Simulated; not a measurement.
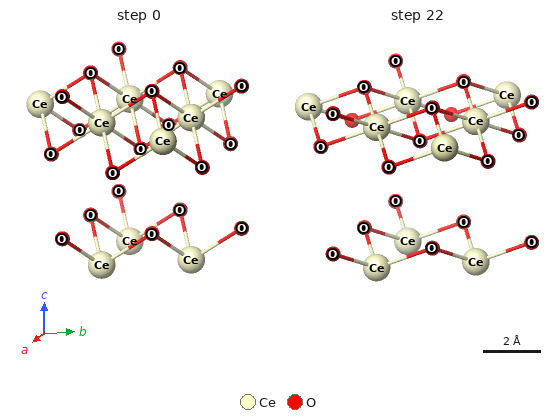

The structure of solid CeO2 (built on the CdI2 type) before (left) and after (right) a relaxation, at one scale.

A ball-and-stick model of the atoms within 5.0 Å of the atom that moves most (axes of the cell of the calculation), seen slightly off an axis.

Computed with DFT PBEsol, scalar-relativistic, plane waves, PAW.

Input file:
```yaml
crystal:
  lattice:
    - [3.2341347481, 0.0, 0.0]
    - [-1.6170673741, 2.8008428512, 0.0]
    - [0.0, 0.0, 5.2173305843]
  atoms:
    - { symbol: Ce, position: [0.0, 0.0, 0.0] }
    - { symbol: O, position: [0.3333333333, 0.6666666667, 0.252] }
    - { symbol: O, position: [0.6666666667, 0.3333333333, 0.748] }
basis:
  ecutwfc: 420
  ecutrho_ratio: 4
kpoints:
  mp_grid: { grid: [12, 12, 8] }
hamiltonian:
  xc: pbesol
scf:
  occupations: { method: gaussian, width: 0.05 }
output:
  forces: true
  stress: true
  eigenvalues: true
relax:
  f_tol: 0.01
  max_steps: 60
  cell: { stress_tol: 0.04 }
```

Launched with:
```bash
dft run input.yaml --threads 4 --pin off --max-ram 8192MiB --backend cpu --events-out ev --progress --plain --runs-dir out
```

**What changed between the two?**

The largest moves relative to the cell, 0.41 Å, are those of O2 and O3. O3 goes along +c. Ce stays in place. The drawn cell changes as follows: a = b 3.234 → 3.582 Å (+10.8 %), c 5.217 → 5.147 Å (−1.4 %); the volume changes by +21.0 %. Near-neighbour distances that change, for instance: Ce1–Ce1 3.234 → 3.582 Å, Ce1–O2 2.284 → 2.252 Å. Bond angles that change, for instance: Ce1–O2–Ce1 90.2° → 105.4°, O2–Ce1–O3 89.8° → 74.6°, O2–Ce1–O2 90.2° → 105.4°. The space group stays P-3m1 (No. 164). The energy falls by 642 meV per atom in 16 accepted moves (22 points after the start). The largest force component goes from 2.7 to 0.00071 eV/Å. The pressure goes from 7.40 to 0.00 GPa. The SCF was repeated 6 times at an unchanged geometry on a basis and grid sized afresh for the cell, which shifted the energy by 27.3 meV per atom at most.

Limits of the set-up: without a dispersion correction the spacing of layers or molecules that only dispersion holds together is unreliable; 4f states are treated without a Hubbard U.

Run time: the PBEsol cell relaxation behind this (3 atoms in its input) took 52 s of wall time on 4 threads of Arm Neoverse V1, with a peak memory of 0.48 GiB. The host was shared, and the program was a development build.
